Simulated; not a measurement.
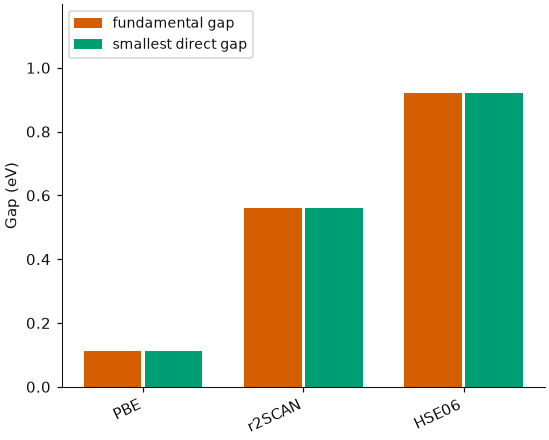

Gaps of InGa$_{3}$As$_{4}$, space group P-43m, 8 atoms in the cell, at several levels of theory on one cell (plane waves and PAW; edges over the mesh and the special points).

### How does the gap depend on the level, and does its kind change?

In rising order: PBE 0.11 eV, r2SCAN 0.56 eV and HSE06 0.92 eV. It is direct at every level.

Time and hardware: 3 timed runs behind this (inputs of 8 atoms) needed 4.9 s to 1.8 min of wall time each, on 4 threads of Intel Xeon 6975P-C (Granite Rapids). The hosts were shared with other jobs. The program was a development build.
